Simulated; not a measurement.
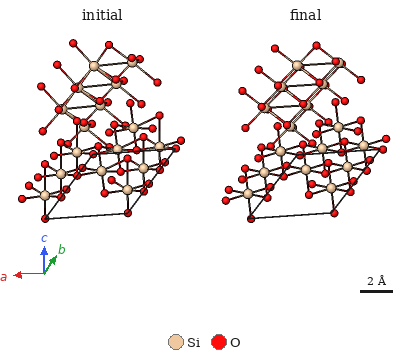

The structure of a free-standing layer of SiO$_{2}$ (a generated structure, set up in P1) (coarse preliminary run) before (left) and after (right) a relaxation, at one scale.

Style: ball-and-stick. Shown: the 1 × 3 repeat of the cell, outlined in the plane, without the vacuum, from a free direction.

Computed with DFT PBE+D3(BJ), scalar-relativistic, plane waves, PAW. Set-up: plane-wave cutoff 420 eV; k-point mesh 6 × 6 × 1; occupations gaussian; smearing width 0.1 eV; no spin polarisation; cell and atoms relaxed; force threshold 0.025 eV/Å; at most 60 steps.

### Summarise the run.

The run was cut off at its time limit before it had confirmed the relaxation, so the last structure need not be the relaxed one. The largest move relative to the cell and the layer's centre is that of an O atom, 0.36 Å at 64° to the normal (−c side). Largest moves by element: O 0.36 Å, Si 0.27 Å. In the plane the drawn cell goes a 5.335 → 5.372 Å (+0.7 %), b 8.157 → 8.064 Å (−1.1 %). Some distances before and after: O–Si 2.289 → 1.801 Å, O–Si 2.245 → 1.802 Å, O–Si 2.121 → 1.804 Å, O–Si 2.091 → 1.801 Å. New bonds form, among them: O–Si (2.29 → 1.80 Å). Bond angles that change, for instance: O–Si–O 157.9° → 180.0°, O–Si–O 75.7° → 96.3°, Si–O–Si 76.7° → 96.4°. After 5 geometry steps the energy has fallen by 656 meV per atom. The largest force component goes from 11 to 0.059 eV/Å.

The PBE+D3(BJ) cell relaxation behind this (12 atoms in its input) was stopped at its time limit after 7.8 min of wall time on one thread of Intel Xeon Platinum 8259CL (Skylake/Cascade Lake), with a peak memory of 0.79 GiB. The command was `dft run input.yaml --threads 1 --pin off --max-ram 2560MiB --backend cpu --events-out ev --progress --plain --runs-dir out`. The host was shared, and the program was a development build.
